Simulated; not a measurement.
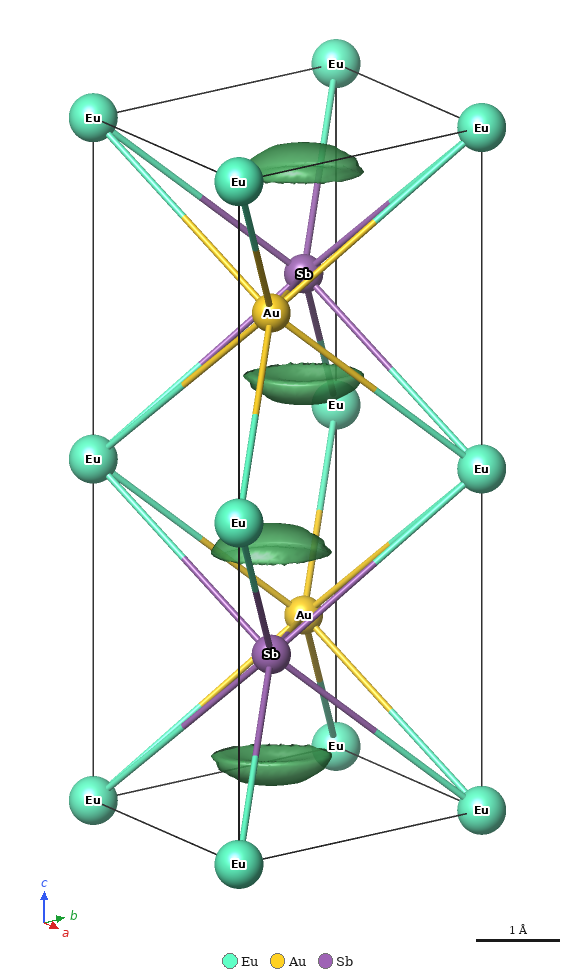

EuSbAu. Isosurface of the ELF at 0.65 (green), seen slightly off an axis. Core shells and regions of very low density are left out. Sticks mark near contacts.

Space group P6₃/mmc; a generated structure, not necessarily the stable one; built by placing these elements on a known structure type; no Hubbard U on the f states and no spin–orbit coupling; spin-polarised.

Level of theory: DFT PBE, scalar-relativistic, plane waves, PAW.

In a PAW calculation such maps are meaningful between the atoms, not at the nuclei.

**Describe the localisation domains.**

The ELF exceeds this value in four pockets between the atoms, centred on no nucleus (multi-centre or interstitial), counted in one cell of 6 atoms. Regions shared between cells count once. Profiles from the grid: Sb–Au (2.74 Å): the ELF is about 0.40 at the midpoint (no localised pair shows between them). Eu–Au (3.44 Å): the ELF is about 0.15 at the midpoint; no localised pair shows between them.

**How are the moments arranged in this solution?**

Parallel moments (a ferromagnetic arrangement) in this solution; site moments Eu: +6.9 μB (×2) in one cell of 6 atoms.

**Metal or insulator at this level of theory?**

It has no gap at the Fermi level in this calculation.

Run time: the PBE cell relaxation behind this (6 atoms in its input) took 45 s (wall time) on 8 threads of Arm Neoverse V1, with a peak memory of 1.2 GiB. The command was `dft run input.yaml --threads 8 --pin off --max-ram 14336MiB --backend cpu --events-out ev --progress --plain --runs-dir out`. The host was shared with other jobs. The program was a development build.
